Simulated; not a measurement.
# How the conductance of Cu/BN/Cu changes with thickness

Aim: the conductance of Cu/BN/Cu junctions as the barrier thickens. Both electrodes are Cu fcc(111); the barrier is BN wurtzite(0001) (whole bilayers). In the first transport cell, after relaxation, the nearest pair of electrode and barrier is Cu–N at 2.43 Å, at a slant, at the lower face and Cu–N at 2.43 Å, along the normal, at the upper one. All share a net of side 2.56 Å, which strains the lower electrode by -0.3 % and the barrier by +0.0 %, against typed lattice constants near PBE's. The first steps treat the bulk electrodes alone.

Program: an electronic-structure code. Level of theory: PBE DFT, plane waves, PAW files, in the first sound run; inputs show where later runs differ. Results are calculated unless marked as measured.

### 1. Set-up

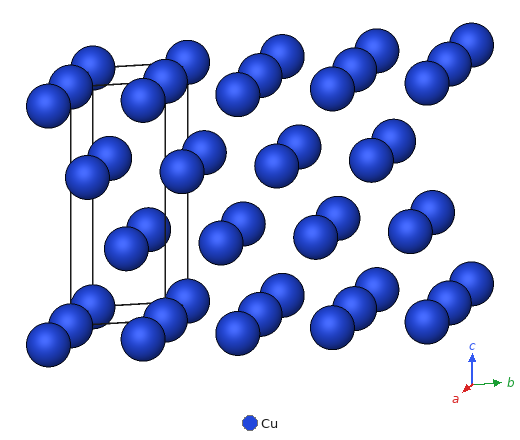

Start, viewed slightly off an axis; copper blue. 2×4×1 cells are drawn. Some periodic images of atoms are drawn too.

### 2. The strained electrode

The electrode is held to the junction's net and relaxed along the normal; its spacing is used for the ideal lead layers.

input.yaml

```yaml
crystal:
  lattice:
    - [2.56, 0.0, 0.0]
    - [-1.28, 2.2170250337, 0.0]
    - [0.0, 0.0, 6.2989999144]
  atoms:
    - { symbol: Cu, position: [0.0, 0.0, 0.0] }
    - { symbol: Cu, position: [0.3333333333, 0.6666666667, 0.3333333333] }
    - { symbol: Cu, position: [0.6666666667, 0.3333333333, 0.6666666667] }
kpoints:
  mp_grid: { grid: [18, 18, 5] }
scf:
  occupations: { method: fermi_dirac, width: 0.1 }
  max_iter: 150
hamiltonian:
  xc: pbe
relax:
  f_tol: 0.01
  max_steps: 40
  cell: { fix: [a, b, angles] }
```

Started as:

```sh
dft run input.yaml --threads 4 --pin off --max-ram 12288MiB --backend cpu --events-out ev --progress --plain --runs-dir out
```

Numbers of over 12 decimals in the logs are rounded to 6 here.

The log of the run:

```text
Engine: dft, x86_64-unknown-linux-gnu
Pseudopotentials: kind: paw
Pseudopotential: Cu, paw, valence charge 19, recommended cutoff 420 eV (normal), Cu.paw
Functional definition: PBE
  parameter kappa = 0.804
  parameter beta = 0.066725
  exchange = pbe_x(kappa = kappa, mu = beta*pi^2/3)
  correlation = pbe_c(beta = beta)
Crystal: 3 atoms, lattice volume = 35.751 Å³
Basis set: ecut = 420 eV, 723 PW (Γ), exchange–correlation on 36×36×90 points (8 copies of the dense FFT grid, shifted against one another)
Bands: 35, of which v1, the nominal top of the filled ones, is band 29 counted from 1 (28 counted from 0)
Symmetry: 36 space group operations
Space group: R-3m (ITA 166), of the structure as read, at distance tolerance 3.3e-5 Å
k-points: 165 of 1620
Non-local potential: Cu, projectors of the file, l = 0: 3, l = 1: 2, l = 2: 3, l = 3: 1
PAW form: soft (Blöchl's): semilocal exchange-correlation on the pseudo side does not see the compensation charge
PAW one-centre angular grid: Cu, 590 points (default); XC on 64 Gauss nodes
Initial density: superposition of atomic densities (neutral atoms: chi_scale 0, normalization atom), corrected by the library's trained network
Initial wavefunctions: pseudopotential atomic-orbital guess
Functional: x = pbe(κ = 0.804, μ = 0.219515), c = pbe(β = 0.066725)
SCF iter   1: F=—  HF=-19875.537193 eV  |F-HF|=—  |Δ(HF+E_count)|=         —  Δρ=7.55e-4  dr2=5.53e-5  ethr=1.77e-3  ⟨swp⟩=5.1  Hψ=18795  notcnv=0  defer=60
preconditioner: auto → Kerker (q_TF=auto, 2.949 Å⁻¹)  [metal: Δε(μ)=0.029 eV  Ē_g=11.238 eV  σ=0.100 eV  W_gap=0.07  n_scr=10 (ndim 8)  ℏωp=35.7 eV  f_vac=0.000  D(μ)=0.92/eV (n_scr^D=4)]
SCF iter   2: F=—  HF=-19875.537594 eV  |F-HF|=—  |Δ(HF+E_count)|=   4.02e-4  Δρ=4.72e-4  dr2=2.98e-5  ethr=9.70e-8  ⟨swp⟩=3.1  Hψ=15060  notcnv=0  defer=62
SCF iter   3: F=—  HF=-19875.537643 eV  |F-HF|=—  |Δ(HF+E_count)|=   4.84e-5  Δρ=1.75e-4  dr2=3.70e-6  ethr=5.22e-8  ⟨swp⟩=2.0  Hψ=8313  notcnv=0  defer=62
SCF iter   4: F=—  HF=-19875.537643 eV  |F-HF|=—  |Δ(HF+E_count)|=   5.74e-7  Δρ=5.02e-5  dr2=5.44e-7  ethr=6.50e-9  ⟨swp⟩=2.5  Hψ=9413  notcnv=0  defer=62
iter 5 did not close the SCF: its close was put off for the readings that it lacked (scf_convergence_deferred on its scf_iter line)
SCF iter   5: F=-19875.537644 eV  HF=-19875.537644 eV  |F-HF|=2.57e-9  |Δ(HF+E_count)|=   2.84e-7  Δρ=1.41e-5  dr2=5.21e-8  ethr=9.54e-10  ⟨swp⟩=2.1  Hψ=7912  notcnv=0  defer=62
SCF iter   6: F=-19875.537644 eV  HF=-19875.537644 eV  |F-HF|=2.18e-11  |Δ(HF+E_count)|=   1.72e-8  Δρ=3.25e-6  dr2=2.68e-9  ethr=9.13e-11  ⟨swp⟩=2.3  Hψ=17978  notcnv=0
SCF 1 converged in 6 iterations: F = -19875.537644 eV  dr2 = 2.68e-9
  greatest PAW one-centre occupation: 1.000 electrons in one spin orbital (limit 2), on the Cu atom at site 2 (counted from 0), in its partial waves of l = 0
relax step   1: F+E_penalty+E_count = -19875.53764378 eV  Δ(F+E_penalty+E_count) = +0.000e0 eV  max|allowed force component| = 7.727e-27 eV/Å  Δτ_max = 0.0000 Å  P = +0.506 GPa  Ω = 35.751 Å³  fix = [a, b, alpha, beta, gamma]  reactions: a +0.816, b +0.816 GPa  (6 SCF iters, dr2 threshold 1.00e-7 eV, accepted)
Crystal: 3 atoms, lattice volume = 35.744 Å³
Initial density: handed on by an earlier stage of this run
Initial wavefunctions: those handed on with the density
iter 1 solved again at ethr=2.13e-9 eV; its pass at ethr=3.10e-3 eV (dr2=1.21e-6 eV) is discarded
SCF iter   1: F=—  HF=-19875.537645 eV  |F-HF|=—  |Δ(HF+E_count)|=         —  Δρ=7.55e-5  dr2=1.27e-6  ethr=2.13e-9  ⟨swp⟩=2.1  Hψ=23906  notcnv=0
SCF iter   2: F=—  HF=-19875.537653 eV  |F-HF|=—  |Δ(HF+E_count)|=   7.81e-6  Δρ=1.80e-5  dr2=9.13e-8  ethr=2.13e-9  ⟨swp⟩=2.1  Hψ=7597  notcnv=0
SCF iter   3: F=—  HF=-19875.537653 eV  |F-HF|=—  |Δ(HF+E_count)|=   4.19e-8  Δρ=1.26e-5  dr2=4.57e-8  ethr=1.60e-10  ⟨swp⟩=2.3  Hψ=8685  notcnv=0
iter 4 did not close the SCF: its close was put off for the readings that it lacked (scf_convergence_deferred on its scf_iter line)
SCF iter   4: F=-19875.537653 eV  HF=-19875.537653 eV  |F-HF|=1.54e-9  |Δ(HF+E_count)|=   6.50e-9  Δρ=2.63e-6  dr2=1.00e-9  ethr=8.03e-11  ⟨swp⟩=2.1  Hψ=7498  notcnv=0
iter 5 did not close the SCF: its close was put off for the readings that it lacked (scf_convergence_deferred on its scf_iter line)
SCF iter   5: F=-19875.537653 eV  HF=-19875.537653 eV  |F-HF|=1.46e-11  |Δ(HF+E_count)|=   2.43e-9  Δρ=4.89e-7  dr2=5.92e-11  ethr=1.76e-12  ⟨swp⟩=2.0  Hψ=10513  notcnv=0
SCF iter   6: F=-19875.537653 eV  HF=-19875.537653 eV  |F-HF|=3.64e-12  |Δ(HF+E_count)|=  2.55e-11  Δρ=1.15e-7  dr2=3.46e-12  ethr=1.00e-12  ⟨swp⟩=1.8  Hψ=13252  notcnv=0
SCF 2 converged in 6 iterations: F = -19875.537653 eV  dr2 = 3.46e-12
relax step   2: F+E_penalty+E_count = -19875.53765287 eV  Δ(F+E_penalty+E_count) = -9.091e-6 eV  max|allowed force component| = 3.553e-29 eV/Å  Δτ_max = 0.0000 Å  P = +0.534 GPa  Ω = 35.744 Å³  energy of the carried Pulay correction = +5.253e-6 eV  fix = [a, b, alpha, beta, gamma]  reactions: a +0.833, b +0.833 GPa  (6 SCF iters, dr2 threshold 3.18e-8 eV, accepted)
Crystal: 3 atoms, lattice volume = 35.734 Å³
iter 1 solved again at ethr=3.93e-9 eV; its pass at ethr=3.10e-3 eV (dr2=2.24e-6 eV) is discarded
SCF iter   1: F=—  HF=-19875.537654 eV  |F-HF|=—  |Δ(HF+E_count)|=         —  Δρ=1.02e-4  dr2=2.35e-6  ethr=3.93e-9  ⟨swp⟩=2.1  Hψ=23610  notcnv=0
preconditioner: auto → Kerker (q_TF=auto, 2.949 Å⁻¹)  [metal: Δε(μ)=0.029 eV  Ē_g=11.240 eV  σ=0.100 eV  W_gap=0.07  n_scr=10 (ndim 8)  ℏωp=35.7 eV  f_vac=0.000  D(μ)=0.92/eV (n_scr^D=4)]
SCF iter   2: F=—  HF=-19875.537662 eV  |F-HF|=—  |Δ(HF+E_count)|=   7.69e-6  Δρ=2.36e-5  dr2=1.62e-7  ethr=3.93e-9  ⟨swp⟩=2.2  Hψ=7828  notcnv=0
SCF iter   3: F=—  HF=-19875.537662 eV  |F-HF|=—  |Δ(HF+E_count)|=   7.17e-8  Δρ=1.67e-5  dr2=8.36e-8  ethr=2.84e-10  ⟨swp⟩=2.3  Hψ=8879  notcnv=0
iter 4 did not close the SCF: its close was put off for the readings that it lacked (scf_convergence_deferred on its scf_iter line)
SCF iter   4: F=-19875.537662 eV  HF=-19875.537662 eV  |F-HF|=2.56e-9  |Δ(HF+E_count)|=   1.27e-8  Δρ=3.72e-6  dr2=2.20e-9  ethr=1.47e-10  ⟨swp⟩=2.1  Hψ=7528  notcnv=0
iter 5 did not close the SCF: its close was put off for the readings that it lacked (scf_convergence_deferred on its scf_iter line)
SCF iter   5: F=-19875.537662 eV  HF=-19875.537662 eV  |F-HF|=2.18e-11  |Δ(HF+E_count)|=   4.01e-9  Δρ=7.87e-7  dr2=1.73e-10  ethr=3.86e-12  ⟨swp⟩=2.0  Hψ=10502  notcnv=0
SCF iter   6: F=-19875.537662 eV  HF=-19875.537662 eV  |F-HF|=3.64e-12  |Δ(HF+E_count)|=  4.37e-11  Δρ=1.91e-7  dr2=1.03e-11  ethr=1.00e-12  ⟨swp⟩=2.0  Hψ=15068  notcnv=0
SCF 3 converged in 6 iterations: F = -19875.537662 eV  dr2 = 1.03e-11
relax step   3: F+E_penalty+E_count = -19875.53766201 eV  Δ(F+E_penalty+E_count) = -9.139e-6 eV  max|allowed force component| = 1.193e-28 eV/Å  Δτ_max = 0.0000 Å  P = +0.571 GPa  Ω = 35.734 Å³  energy of the carried Pulay correction = +1.246e-5 eV  fix = [a, b, alpha, beta, gamma]  reactions: a +0.856, b +0.856 GPa  (6 SCF iters, dr2 threshold 1.06e-8 eV, accepted)
Initial wavefunctions: pseudopotential atomic-orbital guess (no wavefunctions were taken with the density)
iter 1 solved again at ethr=6.63e-10 eV; its pass at ethr=3.10e-3 eV (dr2=3.78e-7 eV) is discarded
SCF iter   1: F=—  HF=-19875.537639 eV  |F-HF|=—  |Δ(HF+E_count)|=         —  Δρ=1.77e-6  dr2=1.66e-10  ethr=6.63e-10  ⟨swp⟩=4.3  Hψ=39881  notcnv=0
preconditioner: auto → Kerker (q_TF=auto, 2.949 Å⁻¹)  [metal: Δε(μ)=0.029 eV  Ē_g=11.241 eV  σ=0.100 eV  W_gap=0.07  n_scr=10 (ndim 8)  ℏωp=35.7 eV  f_vac=0.000  D(μ)=0.92/eV (n_scr^D=4)]
SCF iter   2: F=—  HF=-19875.537647 eV  |F-HF|=—  |Δ(HF+E_count)|=   8.07e-6  Δρ=1.61e-6  dr2=5.19e-10  ethr=1.00e-12  ⟨swp⟩=2.2  Hψ=10778  notcnv=0
SCF iter   3: F=—  HF=-19875.537647 eV  |F-HF|=—  |Δ(HF+E_count)|=  3.64e-12  Δρ=5.88e-7  dr2=6.54e-11  ethr=1.00e-12  ⟨swp⟩=1.0  Hψ=5811  notcnv=0
iter 4 did not close the SCF: its close was put off for the readings that it lacked (scf_convergence_deferred on its scf_iter line)
SCF iter   4: F=-19875.537647 eV  HF=-19875.537647 eV  |F-HF|=0.00e0  |Δ(HF+E_count)|=  1.82e-11  Δρ=2.28e-7  dr2=9.62e-12  ethr=1.00e-12  ⟨swp⟩=1.0  Hψ=5775  notcnv=0
iter 5 did not close the SCF: its close was put off for the readings that it lacked (scf_convergence_deferred on its scf_iter line)
SCF iter   5: F=-19875.537647 eV  HF=-19875.537647 eV  |F-HF|=0.00e0  |Δ(HF+E_count)|=    0.00e0  Δρ=7.27e-8  dr2=1.08e-12  ethr=1.00e-12  ⟨swp⟩=1.0  Hψ=5775  notcnv=0
iter 6 did not close the SCF: its close was put off for the readings that it lacked (scf_convergence_deferred on its scf_iter line)
SCF iter   6: F=-19875.537647 eV  HF=-19875.537647 eV  |F-HF|=3.64e-12  |Δ(HF+E_count)|=    0.00e0  Δρ=1.51e-8  dr2=6.02e-14  ethr=1.00e-12  ⟨swp⟩=1.0  Hψ=5775  notcnv=0
iter 7 did not close the SCF: its close was put off for the readings that it lacked (scf_convergence_deferred on its scf_iter line)
SCF iter   7: F=-19875.537647 eV  HF=-19875.537647 eV  |F-HF|=1.09e-11  |Δ(HF+E_count)|=  3.64e-12  Δρ=1.52e-9  dr2=6.35e-16  ethr=1.00e-12  ⟨swp⟩=1.0  Hψ=5775  notcnv=0
SCF iter   8: F=-19875.537647 eV  HF=-19875.537647 eV  |F-HF|=7.28e-12  |Δ(HF+E_count)|=  3.64e-12  Δρ=4.29e-10  dr2=2.44e-17  ethr=1.00e-12  ⟨swp⟩=2.1  Hψ=15440  notcnv=0
SCF 4 converged in 8 iterations: F = -19875.537647 eV  dr2 = 2.44e-17
relax step   4: F+E_penalty+E_count = -19875.53764701 eV  Δ(F+E_penalty+E_count) = +1.500e-5 eV  max|allowed force component| = 3.740e-29 eV/Å  Δτ_max = 0.0000 Å  P = +0.572 GPa  Ω = 35.734 Å³  fix = [a, b, alpha, beta, gamma]  reactions: a +0.857, b +0.857 GPa  stress off target by 1.47e-3 GPa on what of the cell is left free  SCF on the basis re-selected at this cell (its energy is not comparable with the rows above)  (8 SCF iters)
basis re-selected at this cell: Δ(F+E_penalty+E_count) = +1.500e-5 eV, ΔP = +0.001 GPa vs the last step (what re-selecting the basis moved, of the pressure what is left beyond the Pulay correction that the steps carried, after the strain that the cell walked since its last selection, with what the two solves' SCF thresholds leave and, on support functions, any second-order correction that the steps lacked; it is no m [...]
SCF converged after 8 iterations
Free energy (F): -19875.537647 eV
Harris-Foulkes:  -19875.537647 eV  (|F-HF|=7.28e-12)
Internal energy: -19875.507492 eV  (E = F + TS)
E sigma→0 (E₀):  -19875.522570 eV
Entropy (-TS):   -0.030155 eV (-10.052 meV/atom)
Fermi energy:    16.602947 eV
--- Per-component energies (eV) ---
  E_band       = -1087.139323
  E_kinetic    = 899.527327
  E_local      = -12197.972937  (includes V_loc(G=0)·N_el)
  E_nonlocal   = 1169.511541
  E_hartree    = 5371.984885
  E_xc         = -268.554129
  E_vxc        = -346.555814  (∫ρ·V_xc dr)
  E_paw        = -4988.686184  (= ΣΔE_a)
  E_vpaw       = -1355.620049  (= ΣTr[D̂ρ^β])
  E_aug_tail   = 0.000838  (compensation charges beyond the density's cutoff)
  E_ewald      = -9861.318834
  E_smearing   = -0.030155  (= −TS)
  E_closure    = 0.000000  (closes the sum)
  Σ components = -19875.537647   (vs F -19875.537647, Δ=0.00e0)
--- Forces (eV/Å), atoms counted from 1 ---
  atom   1  Cu     0.00000000    -0.00000000     0.00000000
  atom   2  Cu    -0.00000000     0.00000000     0.00000000
  atom   3  Cu    -0.00000000     0.00000000    -0.00000000
  max |Σ_I F_I| component: 2.24e-29 eV/Å
--- Stress (GPa, compression-positive) ---
        0.856754      -0.000000      -0.000000
       -0.000000       0.856754       0.000000
       -0.000000       0.000000       0.001468
  P = ⅓ Tr σ = 0.5717 GPa (5.717 kbar)
--- Relaxed structure (3 steps of the walk, 3 accepted, 1 SCFs on fresh bases) ---
  F+E_penalty+E_count = -19875.53764701 eV   max|allowed force component| = 3.740e-29 eV/Å   (the final SCF, on the basis selected at the relaxed cell)
  cell:  # Å, volume = 35.7341 Å³
    - [2.560000, 0, 0]
    - [-1.280000, 2.217025, 0]
    - [0, 0, 6.296111]
  atoms:
    - { symbol: Cu, position: [0, 0, 0] }
    - { symbol: Cu, position: [0.333333, 0.666667, 0.333333] }
    - { symbol: Cu, position: [0.666667, 0.333333, 0.666667] }
```

The job ended after 12 s (4 threads of Intel Xeon Platinum 8259CL at 2.50GHz (Skylake/Cascade Lake), shared host; peak memory 0.53 GiB; 34 s of CPU time).

Little changed from the start: no atom moved by 0.005 Å and no cell edge by 0.1 %.

Numbers from this step:

- free energy: -19875.5376 eV
- Fermi energy: 16.60 eV
- pressure: 0.5717 GPa

(Part 1 of 6 ends here.)

[Logs are printed without paths, hosts, clocks, repeated set-up lines and the standing remarks that a program may print on its own settings, such as how far it seeks lower states.]

[Hosts, paths, dates, database ids (printed as entryN), source tags and the programs' standing remarks are cut or masked in the printed files.]
